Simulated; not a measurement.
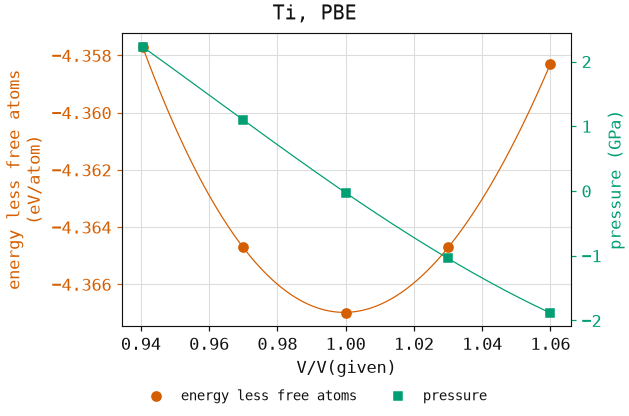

Plotted: energy less free atoms and pressure against V/V(given) for Ti, space group Fd-3m (No. 227).

Cell as given: a = 4.016 Å, b = 4.016 Å, c = 4.016 Å, α = 60.00°, β = 60.00°, γ = 60.00°; 2 atoms.

Calculation: periodic Kohn-Sham DFT of a crystal at fixed atoms, scaled to the stated factor times the given cell; pressure positive in compression, energy less spherical unpolarised free atoms. Level: PBE.

- method: all-electron LAPW
- relativity: scalar
- k mesh: 11×11×11
- occupations: Fermi–Dirac
- smearing width: 0.05 eV
- basis error target: 1 (meV/atom)
- nucleus: Gaussian

V(given) is 22.90 Å³/atom.

### How stiff is the solid, and where is its volume at rest?

A third-order Birch–Murnaghan fit gives V0 = 22.89 Å³/atom, B0 = 35.2 GPa.

### Read off the course of the pressure.

It falls from 2.228 GPa at V/V(given) 0.941 to −1.884 GPa at 1.060, and changes sign near 0.999.

The computed values:

```json
{"V/V(given)": "0.941", "energy less free atoms (eV/atom)": "-4.3577", "pressure (GPa)": "2.228"}
{"V/V(given)": "0.970", "energy less free atoms (eV/atom)": "-4.3647", "pressure (GPa)": "1.097"}
{"V/V(given)": "1.000", "energy less free atoms (eV/atom)": "-4.3670", "pressure (GPa)": "-0.027"}
{"V/V(given)": "1.030", "energy less free atoms (eV/atom)": "-4.3647", "pressure (GPa)": "-1.041"}
{"V/V(given)": "1.060", "energy less free atoms (eV/atom)": "-4.3583", "pressure (GPa)": "-1.884"}
```

Cost: 5 timed runs behind this (inputs of 2 atoms) needed 13 to 22 s of wall time each (median 13 s), on one thread (processor not recorded). The program was a development build.
